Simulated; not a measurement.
Cell and atoms:

```cif
data_structure
_symmetry_space_group_name_H-M 'I 4/m c m'
_symmetry_Int_Tables_number 140
_cell_length_a 5.3985
_cell_length_b 5.3985
_cell_length_c 7.6369
_cell_angle_alpha 90.000
_cell_angle_beta 90.000
_cell_angle_gamma 90.000
_cell_volume 222.57
loop_
_atom_site_label
_atom_site_type_symbol
_atom_site_symmetry_multiplicity
_atom_site_Wyckoff_symbol
_atom_site_fract_x
_atom_site_fract_y
_atom_site_fract_z
_atom_site_occupancy
Sr1 Sr 4 b 0.00000 0.50000 0.25000 1
Ti1 Ti 4 c 0.00000 0.00000 0.00000 1
O1 O 4 a 0.00000 0.00000 0.25000 1
O2 O 8 h 0.22087 0.72087 0.00000 1
```

> Characterise the structure given above.

The structure is one of SrTiO3. It belongs to space group I4/mcm (No. 140) and has a body-centred tetragonal lattice. The cell has 20 atoms, namely 4 Sr, 4 Ti, 12 O. The polyhedra are TiO6 octahedra; they share corners. Each Sr has twelve O at 2.55 to 2.86 Å. Ti bonds to six O in an octahedral arrangement at 1.91 to 1.92 Å. Each O atom is coordinated by four Sr and two Ti in a distorted octahedral arrangement (2.55 to 2.86 Å to Sr, 1.91 to 1.92 Å to Ti). The bonds build a three-dimensional framework.

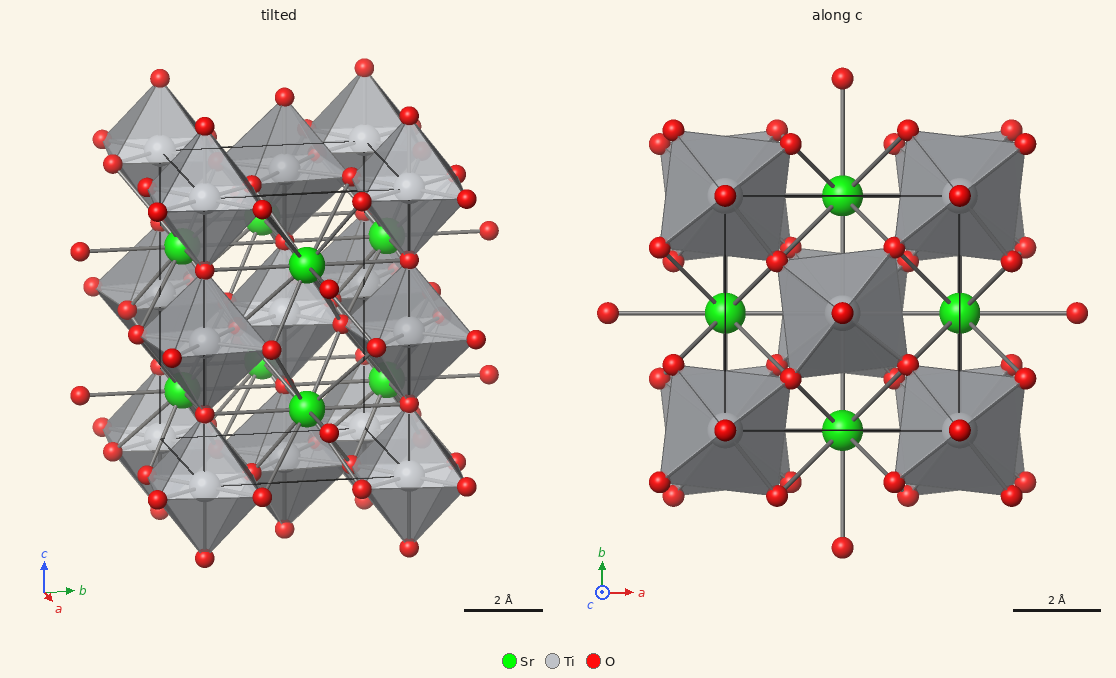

A polyhedral picture of a crystal structure, seen slightly off an axis and along the c axis. The conventional unit cell is outlined; an atom on or near a face, edge or corner is repeated at each equivalent position. Some atoms of the next cells are drawn as well. Colours: strontium green, titanium light grey, oxygen red.

Origin of the cell: a structure as deposited in the Crystallography Open Database. The cell was then strained or its atoms displaced on purpose. The atoms were relaxed in a fixed cell with DFT, PBE, plane-wave PAW, scalar-relativistic.

At this level of theory the cell isn't at rest (compressed, at 18 GPa), so its distances can differ from those at equilibrium, the more so the softer the solid.

The run behind this (10 atoms in its input) took 8.4 s of wall time on 4 threads of AMD EPYC 9R45 (Zen 5), with a peak memory of 0.72 GiB. The command was `dft run input.yaml --threads 4 --pin off --max-ram 8192MiB --backend cpu --events-out ev --progress --plain --runs-dir out`. The host was shared, so the time is rough. The program was a development build.
